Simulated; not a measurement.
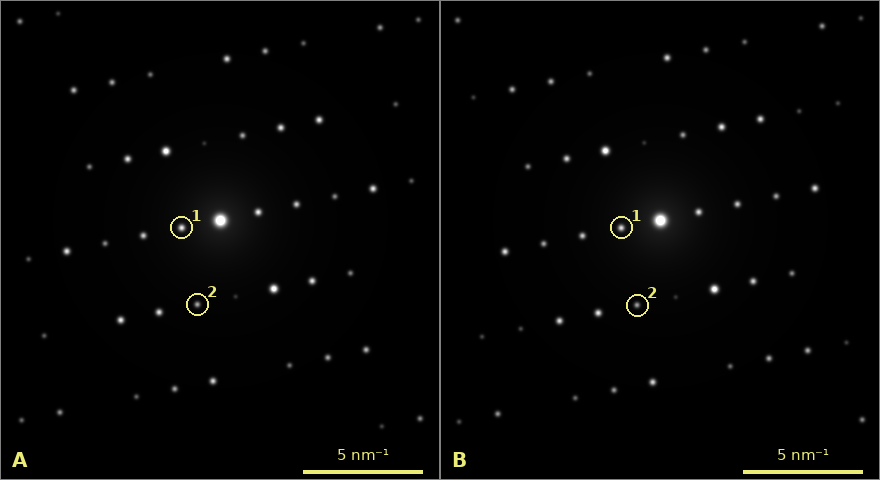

Kinematic electron diffraction patterns (300 kV, B = 0.5 Å², same scale) along [010] of the run's own cell, for the start and the end of one relaxation of TiSe2 with DFT, PAW plane waves, pbesol, spin-orbit. k mesh 6×6×3. The start is a generated model structure, and the relaxation ends in the nearest stationary point of its symmetry, not necessarily the ground state. Spot 1 is 0 0 -1 and spot 2 is -1 0 -1 in both.

Start structure:

```
CELL_PARAMETERS angstrom
3.49599 0.00000 0.00000
-1.74799 3.02762 0.00000
0.00000 0.00000 6.05972
ATOMIC_POSITIONS crystal
Ti 0.00000 0.00000 0.00000
Se 0.33330 0.66670 0.25000
Se 0.66670 0.33330 0.75000
```

> Which pattern belongs to the start structure, and which to the relaxed one?

A is the start: its cell gives d(1) = 6.060 Å, d(2) = 2.708 Å and an angle of 63.5°. B is the relaxed structure, with d(1) = 5.988 Å (-1.2 %), d(2) = 2.688 Å (-0.8 %) and 63.3°.

> Name reflections whose intensity changes strongly on relaxation.

0 0 3 goes from 6 to 11 % of the strongest spot.

> What did the relaxation do to the structure and the energy?

The volume changed by -2.5 % to 20.85 Å³ an atom; with the mean shift removed, the atoms moved by up to 0.05 Å relative to the cell; the space group stayed P-3m1 (No. 164); the free energy fell by 4.1 meV an atom. Relaxed cell: a = 3.473 Å, b = 3.473 Å, c = 5.988 Å, α = 90.00°, β = 90.00°, γ = 120.00°.

The run behind this (3 atoms in its input) needed 3 min of wall time on 2 threads of Intel Xeon Platinum 8488C (Sapphire Rapids), with a peak memory of 0.83 GiB. The command was `dft run input.yaml --threads 2 --pin off --max-ram 3584MiB --backend cpu --events-out ev --progress --plain --runs-dir out`. The host was shared with other jobs. The program was a development build.
